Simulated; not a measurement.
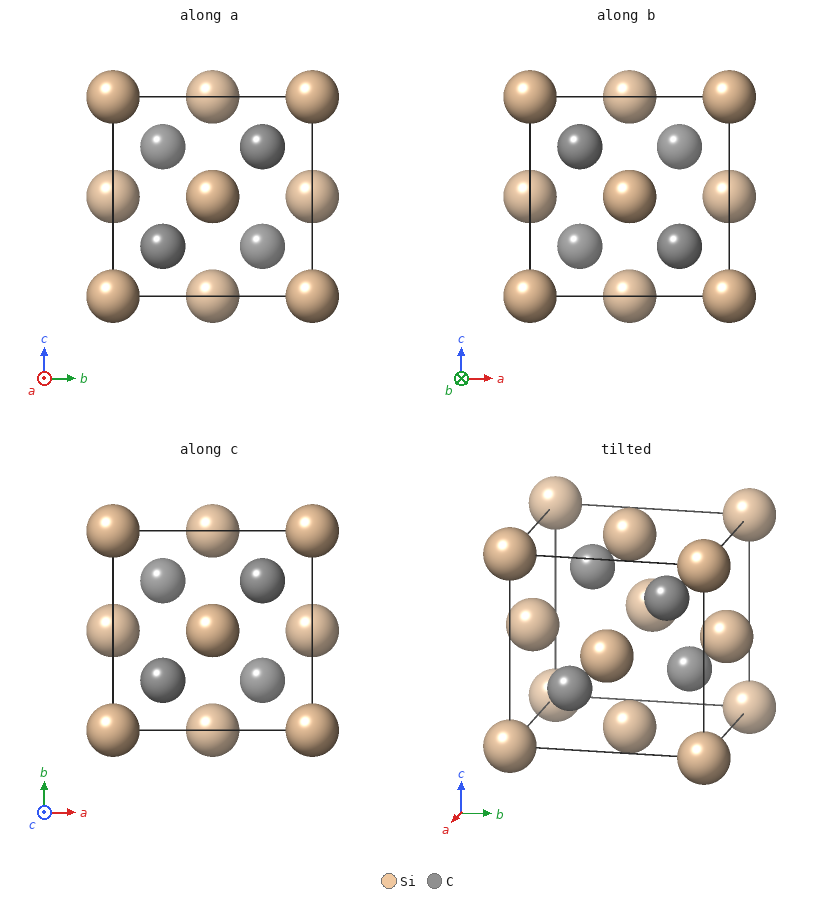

Structure drawing (spheres-only), viewed along the a axis, along the b axis, along the c axis and slightly off an axis. Thin lines show the conventional unit cell, with boundary atoms drawn in all their periodic places.

Lattice parameters: a = 4.329 Å, b = 4.329 Å, c = 4.329 Å, α = 90.00°, β = 90.00°, γ = 90.00°. Put a along x and b in the xy plane.

Transcribe the picture into a POSCAR file.

Answer.
```
Si C
1.0
     4.329    0.000    0.000
     0.000    4.329    0.000
     0.000    0.000    4.329
Si C
4 4
Direct
  0.0000 0.0000 0.0000
  0.0000 0.5000 0.5000
  0.5000 0.0000 0.5000
  0.5000 0.5000 0.0000
  0.2500 0.2500 0.7500
  0.2500 0.7500 0.2500
  0.7500 0.2500 0.2500
  0.7500 0.7500 0.7500
```

The structure comes from a structure type filled with these elements by a generator (whether the compound takes this form wasn't checked). It is drawn as it came out of a relaxation with the program, DFT, LDA, plane waves, PAW.

Cost: the LDA relaxation behind this (2 atoms in its input) took 3.3 s of wall time on 4 threads of Arm Neoverse N1, with a peak memory of 0.28 GiB. The host was shared, and the program was a development build.
